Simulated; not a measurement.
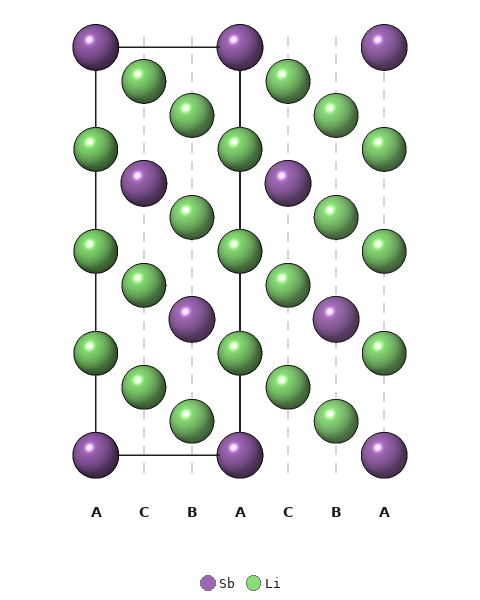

Projection along an edge of the hexagonal mesh, stacking direction [111] upwards. The dashed lines mark the three columns A (0, 0), B (1/3, 2/3) and C (2/3, 1/3). The box is the hexagonal cell of the face-centred cubic lattice. The sequence starts with the first layer at or above the cell's origin.

System Li₃Sb (space group Fm-3m, No. 225); source of the atomic positions: the geometry relaxed with DFT, PBE, PAW with the program's default frozen-core files, scalar-relativistic; the starting structure was generated, so it need not be a known form of this composition.

### Read off the stacking sequence over one period.

Sb(A) – Li(B) – Li(C) – Li(A) – Sb(B) – Li(C) – Li(A) – Li(B) – Sb(C) – Li(A) – Li(B) – Li(C) (twelve layers in 11.34 Å).

### How are the Sb layers alone stacked?

Sb layers alone: ABC, the cubic close-packed type.

### Which positions between or in the Sb layers do the other atoms fill?

Li: six tetrahedral sites and three octahedral sites (per hexagonal cell).

Heights of the layers:

| layer | atoms (column) | height (Å) | to next (Å) |
| --- | --- | --- | --- |
| 1 | Sb(A) | 0.00 | 0.95 |
| 2 | Li(B) | 0.95 | 0.95 |
| 3 | Li(C) | 1.89 | 0.95 |
| 4 | Li(A) | 2.84 | 0.95 |
| 5 | Sb(B) | 3.78 | 0.95 |
| 6 | Li(C) | 4.73 | 0.95 |
| 7 | Li(A) | 5.67 | 0.95 |
| 8 | Li(B) | 6.62 | 0.95 |
| 9 | Sb(C) | 7.56 | 0.95 |
| 10 | Li(A) | 8.51 | 0.95 |
| 11 | Li(B) | 9.45 | 0.95 |
| 12 | Li(C) | 10.40 | 0.95 |

Timing: the run behind this (4 atoms in its input) needed 16 s on one thread of Arm Neoverse V1. The command was `dft run input.yaml --threads 1 --pin off --max-ram 3072MiB --backend cpu --events-out ev --progress --plain --runs-dir out`. The host was shared, so the time is rough. The program was a development build.
